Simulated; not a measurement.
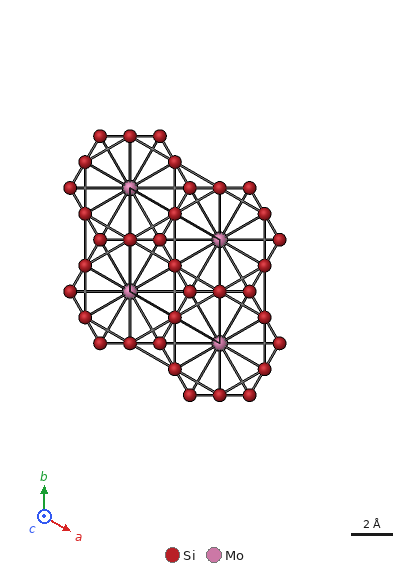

Starting structure of crystalline Si$_{5}$Mo (a generated structure, set up in P6/mmm) (coarse preliminary run). Style: ball-and-stick. Shown: the cell of the calculation, along the c axis.

These are results of an electronic-structure code, DFT PBE, scalar-relativistic, plane waves, PAW, not measurements.

Input
```yaml
crystal:
  lattice:
    - [5.06737147, 0.0, 0.0]
    - [-2.53368574, 4.38847243, 0.0]
    - [0.0, 0.0, 4.26330134]
  atoms:
    - { symbol: Si, position: [0.5, 0.0, 0.0] }
    - { symbol: Si, position: [0.0, 0.5, 0.0] }
    - { symbol: Si, position: [0.5, 0.5, 0.0] }
    - { symbol: Si, position: [0.33333333, 0.66666667, 0.0] }
    - { symbol: Si, position: [0.66666667, 0.33333333, 0.0] }
    - { symbol: Mo, position: [0.0, 0.0, 0.5] }
basis:
  ecutwfc: 420
kpoints:
  mp_grid: { grid: [6, 6, 4] }
hamiltonian:
  xc: pbe
scf:
  occupations: { method: gaussian, width: 0.1 }
  lower_state_search: "off"
output:
  forces: true
  stress: true
  eigenvalues: true
relax:
  adjacent_minimum: "off"
  f_tol: 0.04
  max_steps: 70
  cell: { stress_tol: 0.4 }
```

Run as
```bash
dft run input.yaml --threads 1 --pin off --max-ram 2560MiB --backend cpu --events-out ev --progress --plain --runs-dir out
```

Where does the relaxation end?

Answer. The atoms keep their places relative to the cell (all moves are under 0.005 Å). Cell: a = b 5.067 → 8.357 Å (+64.9 %), c 4.263 → 2.336 Å (−45.2 %). Volume +49.0 %. Some distances before and after: Si1–Si1 4.263 → 2.336 Å, Mo6–Mo6 4.263 → 2.336 Å, Si4–Si5 2.926 → 4.825 Å, Si1–Si2 2.534 → 4.179 Å. The space group stays P6/mmm (No. 191). The energy falls by 12487 meV per atom in 21 accepted moves (24 points after the start). All forces vanish by symmetry, so only the cell relaxes. The pressure goes from 232.35 to 0.11 GPa. The line search rejected the trial step at point 21 of the run, counted from 0. At 2 points the geometry stayed and the basis and grid were re-selected for the new cell (energy shift of 262 meV per atom at most each time).

History of the run:

```json
{"step": "0", "E − E(0), meV/atom": "0.00", "pressure, GPa": "232.35", "volume, Å³/atom": "15.801", "note": ""}
{"step": "1", "E − E(0), meV/atom": "-3089.80", "pressure, GPa": "174.09", "volume, Å³/atom": "17.325", "note": ""}
{"step": "2", "E − E(0), meV/atom": "-5501.07", "pressure, GPa": "127.78", "volume, Å³/atom": "18.888", "note": ""}
{"step": "3", "E − E(0), meV/atom": "-7337.22", "pressure, GPa": "91.84", "volume, Å³/atom": "20.477", "note": ""}
{"step": "4", "E − E(0), meV/atom": "-8713.20", "pressure, GPa": "63.93", "volume, Å³/atom": "22.068", "note": ""}
{"step": "5", "E − E(0), meV/atom": "-9713.97", "pressure, GPa": "42.32", "volume, Å³/atom": "23.608", "note": ""}
{"step": "6", "E − E(0), meV/atom": "-10409.65", "pressure, GPa": "25.73", "volume, Å³/atom": "24.974", "note": ""}
{"step": "7", "E − E(0), meV/atom": "-10891.94", "pressure, GPa": "12.72", "volume, Å³/atom": "25.822", "note": ""}
{"step": "8", "E − E(0), meV/atom": "-11140.28", "pressure, GPa": "5.32", "volume, Å³/atom": "25.751", "note": ""}
{"step": "9", "E − E(0), meV/atom": "-11309.81", "pressure, GPa": "1.39", "volume, Å³/atom": "25.008", "note": ""}
{"step": "10", "E − E(0), meV/atom": "-11501.38", "pressure, GPa": "-0.78", "volume, Å³/atom": "23.925", "note": ""}
{"step": "11", "E − E(0), meV/atom": "-11678.55", "pressure, GPa": "-1.23", "volume, Å³/atom": "22.694", "note": ""}
{"step": "12", "E − E(0), meV/atom": "-11820.74", "pressure, GPa": "-0.06", "volume, Å³/atom": "21.386", "note": ""}
{"step": "13", "E − E(0), meV/atom": "-11885.05", "pressure, GPa": "3.43", "volume, Å³/atom": "20.099", "note": ""}
{"step": "14", "E − E(0), meV/atom": "-11889.04", "pressure, GPa": "1.60", "volume, Å³/atom": "20.405", "note": ""}
{"step": "15", "E − E(0), meV/atom": "-11890.82", "pressure, GPa": "-0.10", "volume, Å³/atom": "20.639", "note": ""}
{"step": "16", "E − E(0), meV/atom": "-12152.40", "pressure, GPa": "8.15", "volume, Å³/atom": "20.639", "note": "same geometry, new basis"}
{"step": "17", "E − E(0), meV/atom": "-12226.61", "pressure, GPa": "3.06", "volume, Å³/atom": "21.815", "note": ""}
{"step": "18", "E − E(0), meV/atom": "-12305.70", "pressure, GPa": "1.05", "volume, Å³/atom": "22.388", "note": ""}
{"step": "19", "E − E(0), meV/atom": "-12461.81", "pressure, GPa": "4.39", "volume, Å³/atom": "21.957", "note": ""}
{"step": "20", "E − E(0), meV/atom": "-12480.17", "pressure, GPa": "1.88", "volume, Å³/atom": "22.941", "note": ""}
{"step": "21", "E − E(0), meV/atom": "-12475.64", "pressure, GPa": "-1.82", "volume, Å³/atom": "23.899", "note": "rejected"}
{"step": "22", "E − E(0), meV/atom": "-12482.93", "pressure, GPa": "0.42", "volume, Å³/atom": "23.315", "note": ""}
{"step": "23", "E − E(0), meV/atom": "-12483.32", "pressure, GPa": "-0.03", "volume, Å³/atom": "23.548", "note": ""}
{"step": "24", "E − E(0), meV/atom": "-12486.93", "pressure, GPa": "0.11", "volume, Å³/atom": "23.548", "note": "same geometry, new basis"}
```

Final geometry:

```xyz
6
Lattice="8.3572 0.0000 0.0000 -4.1786 7.2376 0.0000 0.0000 0.0000 2.3359" Properties=species:S:1:pos:R:3 pbc="T T T"
Si    0.0000    7.2376    2.3359
Si   -2.0893    3.6188    2.3359
Si    2.0893    3.6188    2.3359
Si    0.0000    4.8251    2.3359
Si    4.1786    2.4125    2.3359
Mo   -4.1786    7.2376    1.1679
```

After the run, drawn alike:

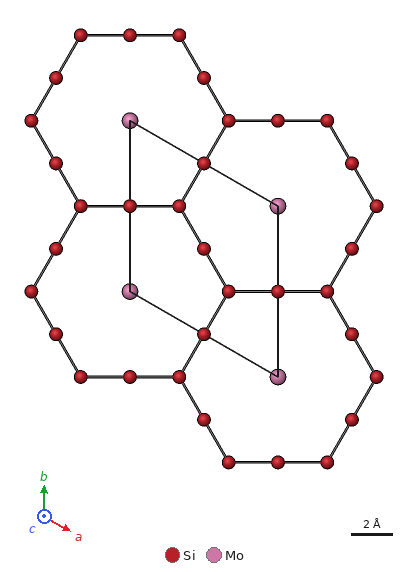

The PBE cell relaxation behind this (6 atoms in its input) took 1.7 min of wall time on one thread of Intel Xeon at 2.7 GHz, with a peak memory of 0.44 GiB. The host was shared, and the program was a development build.
